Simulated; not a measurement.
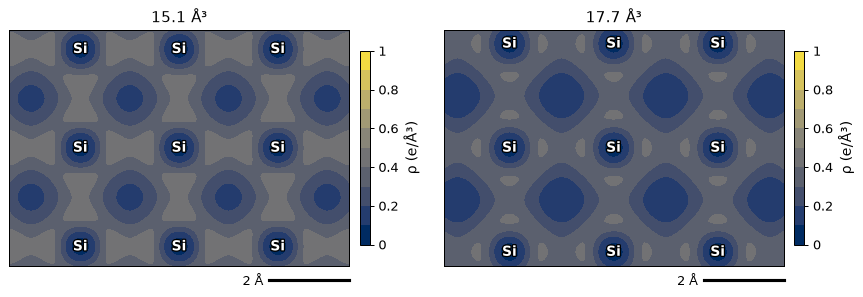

Si. The valence charge density (pseudo) of cells scaled evenly to different volumes (given per atom above each panel), on the (001) plane of each (indices in the axes of the cell below), at one length scale and on one colour scale.

A generated structure, not necessarily the stable one.

Method: DFT, RPBE, plane waves (420 eV) with PAW, scalar-relativistic.

The density is the valence pseudo-density of a PAW calculation; it isn't the true density close to the nuclei.

The largest cell:

```
CELL_PARAMETERS angstrom
2.60780 0.00000 0.00000
0.00000 2.60780 0.00000
0.00000 0.00000 2.60780
ATOMIC_POSITIONS crystal
Si 0.00000 0.00000 0.00000
```

| volume (Å³/atom) | Si–Si contact in the plane (Å) | ρ at its midpoint (e/Å³) | pressure (GPa) | 
| --- | --- | --- | --- |
| 15.11 | 2.472 | 0.422 | 10.4 | 
| 15.76 | 2.507 | ? | ? | 
| 17.73 | 2.608 | 0.351 | −6.1 | 

**What values belong in the row with question marks?**

Over the known rows ln ρ falls by 1.35 per Å of Si–Si distance (the line through the two), which gives 0.402 e/Å³ at 2.507 Å; the calculation gives 0.403 e/Å³. For the pressure, a straight line in volume between the neighbouring rows gives 6.3 GPa; the calculation gives 4.8, lower because pressure rises ever faster on compression.

Cost: 3 timed runs behind this (RPBE equation of state) took 0.74 to 0.78 s of wall time each, on 2 threads (processor not recorded). The program was a development build.
